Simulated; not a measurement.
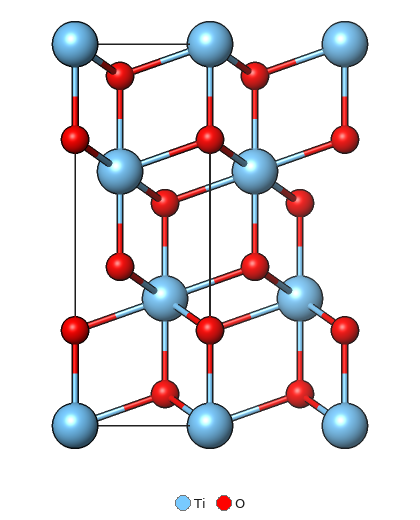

The picture looks along a close-packed row of the hexagonal mesh; [111] points upwards. Every atom sits on one of the three columns of the mesh; call them A, B, C in the order in which they first turn up. The box is the hexagonal cell of the face-centred cubic lattice. The sequence starts with the first layer at or above the cell's origin.

The compound is TiO2, taken as the input geometry of an electronic-structure calculation (not necessarily at equilibrium); the starting structure was generated, so it need not be a known form of this composition.

**Read off the stacking sequence over one period.**

Ti(A) – O(B) – O(A) – Ti(B) – O(C) – O(B) – Ti(C) – O(A) – O(C) (nine layers in 8.30 Å).

The run behind this (3 atoms in its input) needed 2.5 s of wall time on 2 threads of Arm Neoverse V2, with a peak memory of 0.27 GiB. The host was shared, and the program was a development build.
